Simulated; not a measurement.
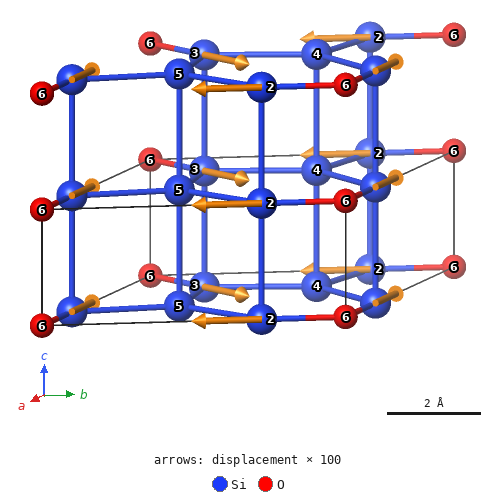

This is a relaxation of solid Si5O (a generated structure, set up in P-62m). The starting structure is drawn; orange arrows show the displacements (the part carried along by the change of the cell is left out), 100 times their true length.

Style: ball-and-stick. Shown: the cell of the calculation, repeated 1 × 1 × 2 with one cell outlined, slightly off an axis.

All numbers below come from an electronic-structure code, DFT PBE, scalar-relativistic, plane waves, PAW.

Input
```yaml
crystal:
  lattice:
    - [6.6839565968, 0.0, 0.0]
    - [-3.3419782984, 5.7884762106, 0.0]
    - [0.0, 0.0, 2.559621225]
  atoms:
    - { symbol: Si, position: [0.7236052957, 0.0, 0.0] }
    - { symbol: Si, position: [0.0, 0.7236052957, 0.0] }
    - { symbol: Si, position: [0.2763947043, 0.2763947043, 0.0] }
    - { symbol: Si, position: [0.3333333333, 0.6666666667, 0.0] }
    - { symbol: Si, position: [0.6666666667, 0.3333333333, 0.0] }
    - { symbol: O, position: [0.0, 0.0, 0.0] }
basis:
  ecutwfc: 420
kpoints:
  mp_grid: { grid: [6, 6, 14] }
hamiltonian:
  xc: pbe
scf:
  occupations: { method: gaussian, width: 0.1 }
output:
  forces: true
  stress: true
  eigenvalues: true
  write_density: true
  write_potential: true
  elf: true
  volumetric_format: npy
relax:
  adjacent_minimum: "off"
  f_tol: 0.01
  max_steps: 80
  cell: { stress_tol: 0.05 }
```

Launched with:
```bash
dft run input.yaml --threads 1 --pin off --max-ram 2560MiB --backend cpu --events-out ev --progress --plain --runs-dir out
```

### Atoms of which element are displaced furthest, and by how much?

Silicon: up to 0.016 Å, against 0.000 Å for oxygen.

### What did the optimiser do to the structure, and how much energy did it gain?

After 4 accepted moves (6 points after the start) the energy has fallen by 6.4 meV per atom. The largest force component goes from 0.14 to 0.005 eV/Å. The pressure goes from 0.13 to −0.01 GPa. The SCF was repeated twice at an unchanged geometry on a basis and grid sized afresh for the cell, which shifted the energy by 0.1 meV per atom at most. The largest moves relative to the cell, 0.016 Å, are those of Si1, Si2 and Si3. Si2 goes along −b. O stays in place. Cell: a = b 6.684 → 6.625 Å (−0.9 %), c 2.560 → 2.607 Å (+1.9 %). Volume +0.1 %. Among the contacts that change: Si1–Si1 2.560 → 2.607 Å, Si1–Si4 2.441 → 2.410 Å. The space group stays P-62m (No. 189).

Limits of the set-up: without a dispersion correction the spacing of layers or molecules that only dispersion holds together is unreliable.

Timing: the PBE cell relaxation behind this (6 atoms in its input) took 2.6 min on one thread of Intel Xeon at 2.5 GHz (Skylake/Cascade Lake), with a peak memory of 0.41 GiB. The host was shared, and the program was a development build.
